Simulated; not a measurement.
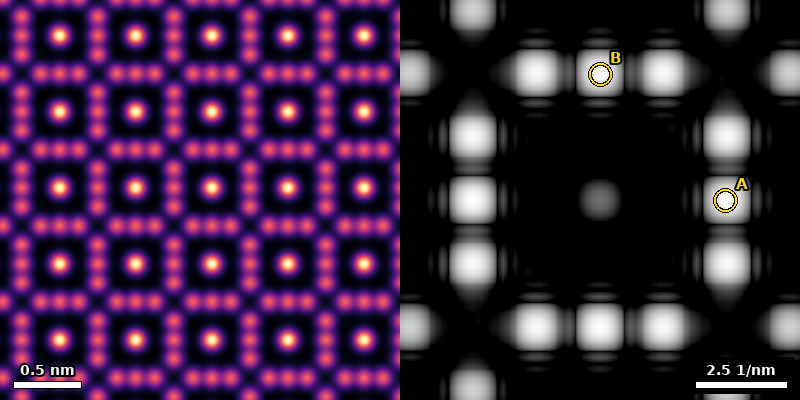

Z-contrast image of Cd (Pm-3n, No. 223) along [001]. Simulation: incoherent imaging, intensity Z^1.7 per atom, probe width 0.97 Å, thin sample. The probe carries 25 % of its weight in a tail 2.5 times as wide. The display is stretched by a gamma of 0.65; percentages refer to the linear signal. Structure: the geometry given to an electronic-structure calculation, possibly off equilibrium; the starting structure was generated, so it need not be a known form of this composition.

The right panel is the modulus of the image's Fourier transform on a logarithmic scale.

a = 5.706 Å, b = 5.706 Å, c = 5.706 Å, α = 90.00°, β = 90.00°, γ = 90.00°

> Index the marked spots and give their plane spacings (the zone axis points at the viewer; indices equivalent by symmetry, or all signs reversed, are as good).

A: (-2 0 0), d = 2.85 Å; B: (0 -2 0), d = 2.85 Å. A and B enclose 90°, and every spot obeys the zone law hu + kv + lw = 0 for [001].

Timing: the run behind this (8 atoms in its input) took 8.3 s of wall time on 2 threads (processor not recorded). The program was a development build.
